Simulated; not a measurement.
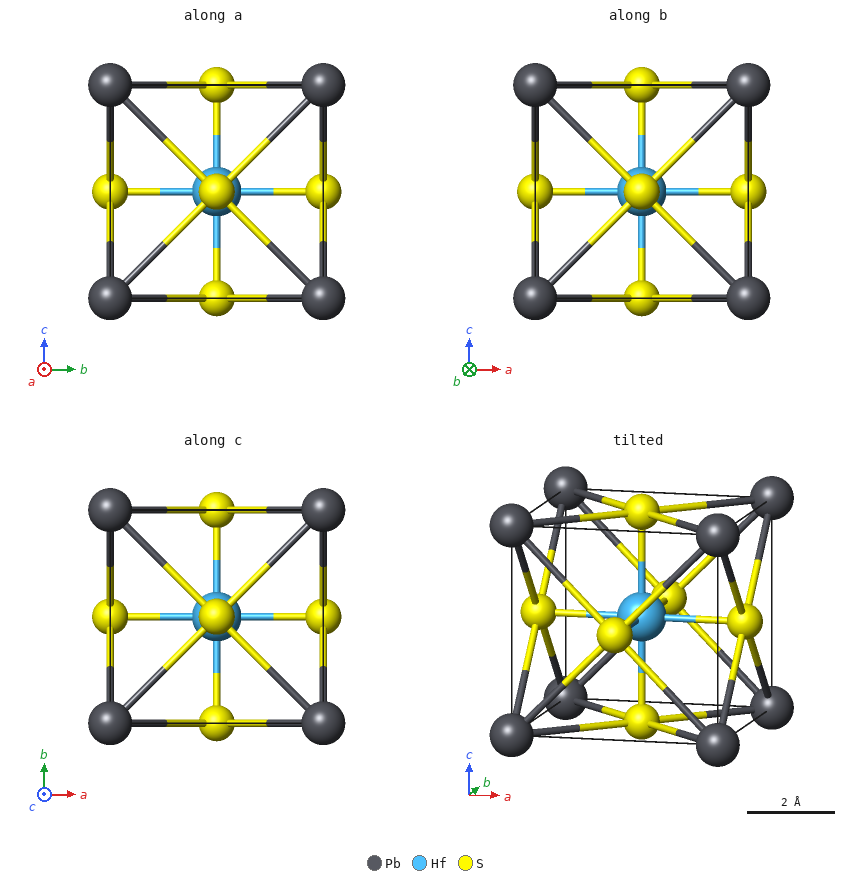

Crystal structure, ball-and-stick style, seen along the a axis, along the b axis, along the c axis and slightly off an axis. The lines enclose the conventional unit cell; boundary atoms appear with their images.

Lattice parameters: a = 4.949 Å, b = 4.949 Å, c = 4.949 Å, α = 90.00°, β = 90.00°, γ = 90.00°. Put a along x and b in the xy plane.

**Write the structure as a POSCAR file.**

```
Pb Hf S
1.0
     4.949    0.000    0.000
     0.000    4.949    0.000
     0.000    0.000    4.949
Pb Hf S
1 1 3
Direct
  0.0000 0.0000 0.0000
  0.5000 0.5000 0.5000
  0.5000 0.5000 0.0000
  0.5000 0.0000 0.5000
  0.0000 0.5000 0.5000
```

The structure comes from a structure type filled with these elements by a generator (whether the compound takes this form wasn't checked). Earlier steps of the study may have refined or changed the cell and positions. A calculation with the program used it as input.

Time and hardware: the HSE06 single point behind this (5 atoms in its input) took 3 min on 2 threads (processor not recorded). The program was a development build.
